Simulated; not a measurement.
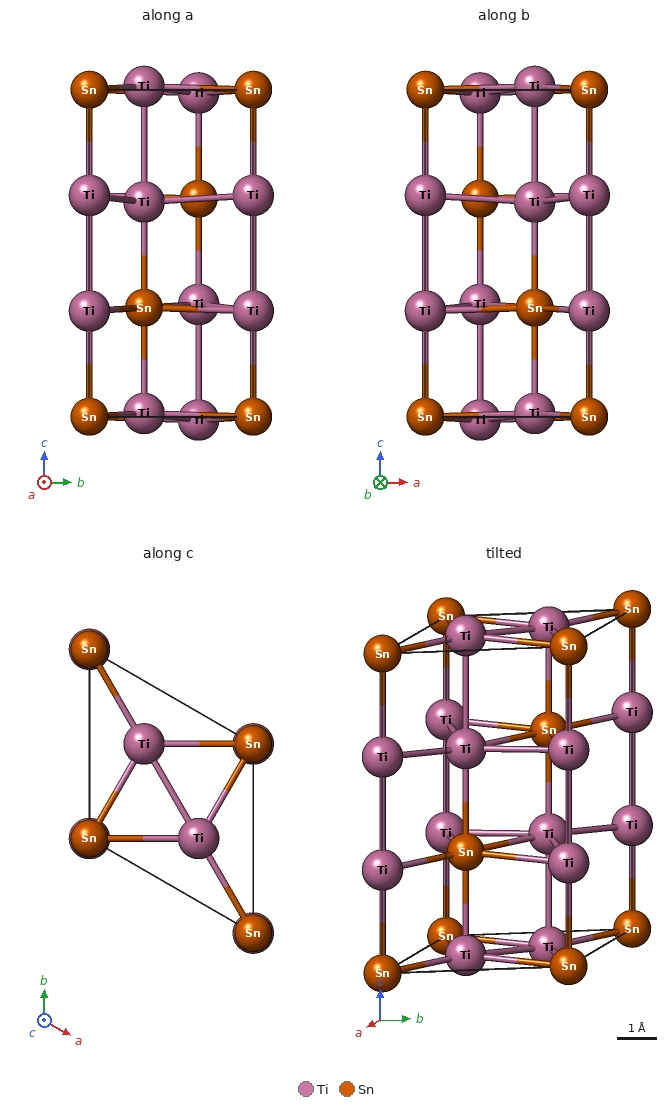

Ball-and-stick drawing of the structure, looking along the a axis, along the b axis, along the c axis and slightly off an axis. Thin lines show the conventional unit cell, with boundary atoms drawn in all their periodic places.

Lattice parameters: a = 4.930 Å, b = 4.930 Å, c = 8.524 Å, α = 90.00°, β = 90.00°, γ = 120.00°.

Express the structure as a table of Wyckoff sites, with free fractional coordinates to two decimals.

Answer. Space group R-3m:H (No. 166).
```tsv
atom	site	x	y	z
Ti	6c	0.3333	0.6667	0.34
Sn	3a	0.3333	0.6667	0.6667
```

Provenance: a random cell made by a generator, so it need not be a real form of the compound. Earlier steps of the study, as a rule a relaxation of our own, may have changed the cell and positions, so they can lie some per cent off the listed ones. It was run through an electronic-structure code as a DFT input.

Cost: the PBE single point behind this (3 atoms in its input) took 24 s of wall time on one thread of Intel Xeon at 2.5 GHz (Skylake/Cascade Lake), with a peak memory of 0.4 GiB. The host was shared with other jobs. The program was a development build.
